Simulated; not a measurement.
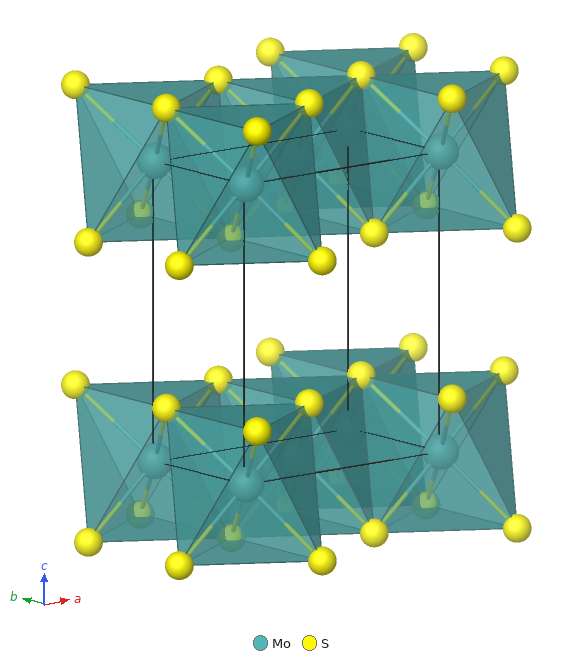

Drawn in the polyhedral manner and seen from a general direction. The conventional unit cell is outlined; an atom on or near a face, edge or corner is repeated at each equivalent position. Some neighbours outside the box are added.

MoS2, space group Cm (No. 8), a = 5.53 Å, b = 3.19 Å, c = 6.77 Å, α = 90.00°, β = 90.00°, γ = 90.00°.

All computed values are from DFT PBE, scalar-relativistic, plane waves, PAW. Settings: a 420 eV plane-wave basis, k-points about 0.19 Å⁻¹ apart, Gaussian smearing of 0.05 eV, collinear spins.

> How large a gap does the method give, if there is one?

No gap: in this calculation bands cross the Fermi level.

> Under what pressure is the structure?

The computed pressure is 0.1 GPa, close to zero.

The cell started as a structure type filled with these elements by a generator (whether the compound takes this form wasn't checked). The cell was then strained or its atoms displaced on purpose. The program was used for an electronic-structure calculation on it.

The PBE single point behind this (3 atoms in its input) took 31 s (wall time) on 2 threads of Arm Neoverse V1, with a peak memory of 0.74 GiB. Command: `dft run input.yaml --threads 2 --pin off --max-ram 2662MiB --backend cpu --events-out ev --progress --plain --runs-dir out`. The host was shared, so the time is rough. The program was a development build.
